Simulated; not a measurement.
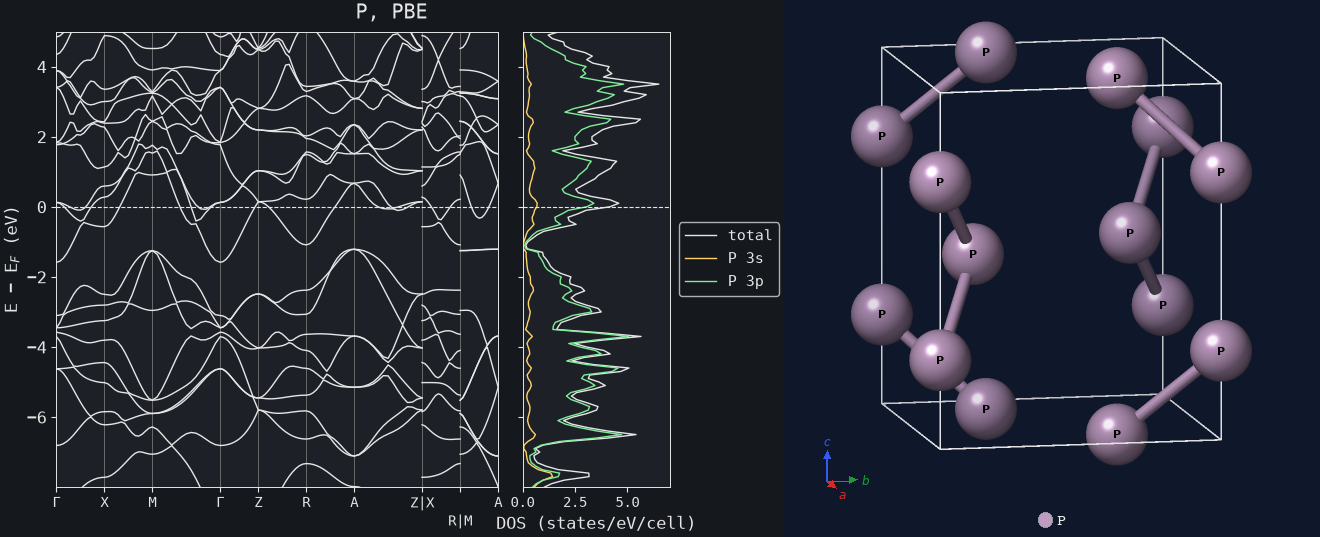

Band structure and density of states of P, space group P4_2/m, 6 atoms in the cell, beside the structure. Computed with an electronic-structure code: DFT PBE, scalar-relativistic, plane waves, PAW, no spin polarisation, 8×8×8 k mesh, Gaussian smearing of 0.1 eV. Energies are counted from the Fermi level. The partial curves are projected on Löwdin-orthogonalised atomic shells.

A metal: bands cross the Fermi level along this path. Bands cross the Fermi level on every line of the path. At Γ the nearest levels lie 1.58 eV below and 0.13 eV above the Fermi level. The density of states at the Fermi level is about 3.7 per eV and cell (mean within 0.25 eV), or 0.62 per atom.

The structure is an invented one, so it need not be a known or stable phase.

Cost: the PBE single point behind this (6 atoms in its input) needed 1.8 min of wall time on one thread of Arm Neoverse V1, with a peak memory of 0.59 GiB. The host was shared, and the program was a development build.
